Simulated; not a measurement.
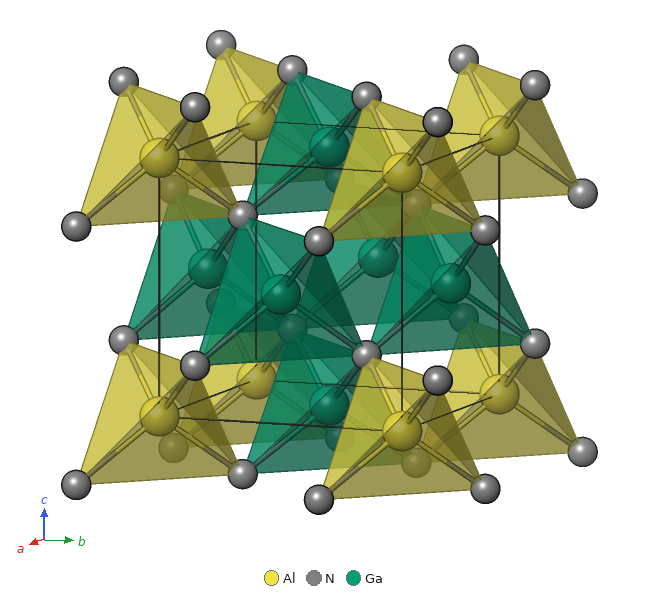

Structure drawing (polyhedral), viewed slightly off an axis. The edges of the conventional unit cell are marked. Some atoms of the next cells are drawn as well.

AlGa3N4, space group P-43m (No. 215), a = 4.465 Å, b = 4.465 Å, c = 4.465 Å, α = 90.00°, β = 90.00°, γ = 90.00°. It goes back to a structure type filled with these elements by a generator (whether the compound takes this form wasn't checked). Earlier steps of the study, as a rule a relaxation of our own, may have changed the cell and positions, so they can lie some per cent off the listed ones. A calculation with the program used it as input.

This one geometry was computed with an electronic-structure code (DFT, plane waves, PAW) at five levels of theory: PBE, r2SCAN, HSE06, PBE with spin-orbit coupling and PBE0. It was relaxed beforehand with r2SCAN.

### Which level gives the highest pressure at this volume, and what does that say about its equilibrium volume?

Highest: PBE (5.8 GPa) and PBE with spin-orbit coupling (5.8 GPa), which points to the largest equilibrium volume. Lowest, with the smallest volume: r2SCAN (0.0 GPa), HSE06 (-0.2 GPa) and PBE0 (-0.3 GPa). Levels within 0.5 GPa of each other can't be told apart.

### How does the band gap change with the level of theory?

PBE with spin-orbit coupling: a gap of 2.35 eV, direct; PBE: a gap of 2.36 eV, direct; r2SCAN: a gap of 2.82 eV, direct; HSE06: a gap of 3.63 eV, direct; PBE0: a gap of 4.33 eV, direct.

### Collect the results in a table.

| level | cutoff (eV) | k-mesh of the run's cell | gap (eV) | pressure (GPa) |
| --- | --- | --- | --- | --- |
| PBE | 420 | 6×6×6 | 2.36 | 5.8 |
| r2SCAN | 500 | 6×6×6 | 2.82 | 0.0 |
| HSE06 | 420 | 4×4×4 | 3.63 | -0.2 |
| PBE with spin-orbit coupling | 420 | 6×6×6 | 2.35 | 5.8 |
| PBE0 | 420 | 4×4×4 | 4.33 | -0.3 |

Gaps are taken on the k-mesh or band path of each run.

Run times: 5 timed runs behind this (inputs of 8 atoms) took 4.3 to 42 s of wall time each (median 16 s), on 4 threads of Arm Neoverse V2. For example: PBE band structure, 4.3 s; r2SCAN single point, 5.1 s; PBE0 single point, 41 s; HSE06 single point, 42 s. Launch command: `dft run input.yaml --threads 4 --pin off --max-ram 6451MiB --backend cpu --events-out ev --progress --plain --runs-dir out`. The times give a sense of scale, and aren't a controlled comparison. The hosts were shared, so the times are rough. The program was a development build.
